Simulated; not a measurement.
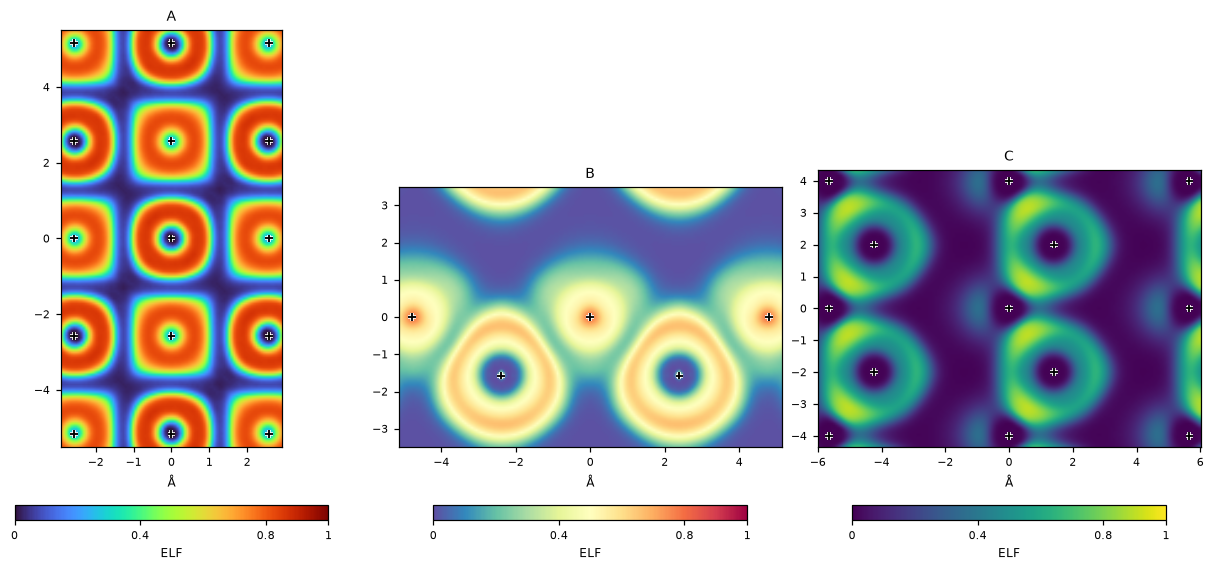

The ELF of 3 systems, each on a plane through atoms (crosses mark nuclei in the plane).

Level of theory: DFT, r2SCAN, plane waves, PAW.

System 1: HgTe, the (010) plane of the conventional cell. Space group I-4m2; started from the zincblende prototype, which need not be the ambient phase; changed on purpose from its base cell (epitaxial xy strain +3.0%).

```
Hg Te
1.0
     3.38783   -3.38783    0.00000
     3.38783    3.38783    0.00000
     0.00000    0.00000    6.28141
Hg Te
2 2
Direct
  0.00000 0.00000 0.00000
  0.50000 0.50000 0.50000
  0.00000 0.50000 0.25000
  0.50000 0.00000 0.75000
```

System 2: SrO, the (100) plane of the conventional cell. Space group Fm-3m; started from the rocksalt prototype, which need not be the ambient phase.

```yaml
crystal:
  lattice:
    - [5.15978, 0.00000, 0.00000]
    - [0.00000, 5.15978, 0.00000]
    - [0.00000, 0.00000, 5.15978]
  atoms:
    - { symbol: Sr, position: [0.00000, 0.00000, 0.00000] }
    - { symbol: Sr, position: [0.50000, 0.50000, 0.00000] }
    - { symbol: Sr, position: [0.50000, 0.00000, 0.50000] }
    - { symbol: Sr, position: [0.00000, 0.50000, 0.50000] }
    - { symbol: O, position: [0.50000, 0.00000, 0.00000] }
    - { symbol: O, position: [0.00000, 0.50000, 0.00000] }
    - { symbol: O, position: [0.00000, 0.00000, 0.50000] }
    - { symbol: O, position: [0.50000, 0.50000, 0.50000] }
```

System 3: BeTe, the (110) plane of the conventional cell. Space group F-43m; started from the zincblende prototype, which need not be the ambient phase.

**Which map belongs to which system?**

Panel A is system 2, SrO: the plane holds Sr and O. Sr–O (2.58 Å): the ELF is about 0.10 at the midpoint: an ionic contact with no shared pair. Panel B is system 1, HgTe: the plane holds Hg and Te. Hg–Te (2.86 Å): the ELF is about 0.45 at the midpoint and 0.25 at its lowest between the atoms. Panel C is system 3, BeTe: the plane holds Be and Te. Be–Te (2.45 Å): the ELF peaks at about 0.90 between the atoms (a shared electron pair).

Timing: 3 timed runs behind this (r2SCAN single point; inputs of 2 atoms) took 1.1 to 4.7 s of wall time each, on 2 threads of AMD EPYC 7R13 (Zen 3). Launch command of the longest: `dft run input.yaml --threads 2 --pin off --max-ram 18432MiB --backend cpu --events-out ev --progress --plain --runs-dir out`. The hosts were shared with other jobs. The program was a development build.
